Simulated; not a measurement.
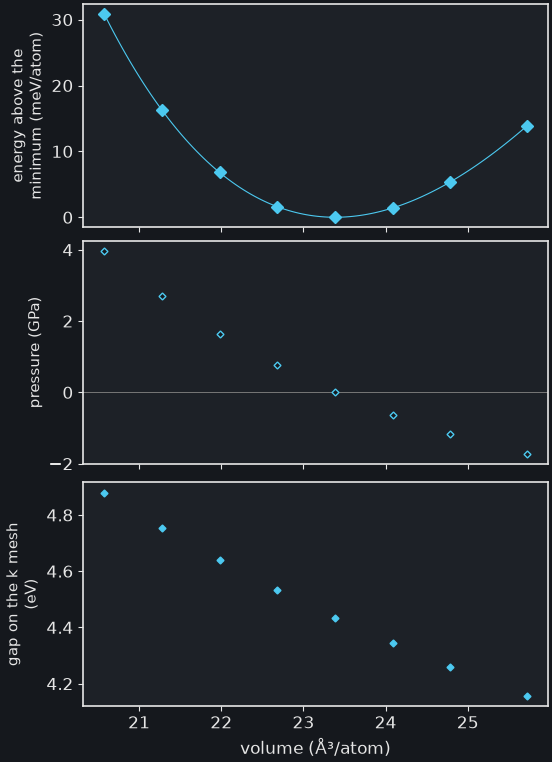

The plot gives the computed energy above the minimum, pressure and gap on the k mesh against volume for NaCl, space group I4_1md (No. 109) (cell built by us, not taken from a database).

Cell as given: a = 7.310 Å, b = 7.310 Å, c = 7.310 Å, α = 150.67°, β = 150.67°, γ = 41.96°; 4 atoms.

How it was computed, with an electronic-structure code: third-order Birch-Murnaghan fit to density functional energies at scaled volumes of the given relaxed cell, shape and atoms relaxed at each volume (as far as symmetry leaves them free); energies count from the fitted minimum; plane waves with PAW datasets, Γ-centred k mesh. Level: PBE, no spin polarisation.

wave cutoff 420 eV; k mesh 10×10×10; occupations Gaussian; smearing width 0.02 eV.

How stiff is the solid, and where is its volume at rest?

Answer. A third-order Birch–Murnaghan fit gives V0 = 23.39 Å³/atom, B0 = 22.9 GPa and B′ = 4.8.

How does the pressure vary with volume?

Answer. It falls from 3.97 GPa at volume 20.576 Å³/atom to −1.73 GPa at 25.720 Å³/atom, and changes sign near 23.38 Å³/atom.

Wall times with 4 atoms in the input, where recorded: PBE cell relaxation, 26 s; PBE fixed-volume relaxation (7 runs), 31 to 75 s each. They ran on one thread of Arm Neoverse V2. The times give a sense of scale, and aren't a controlled comparison. The hosts were shared, and the program was a development build.
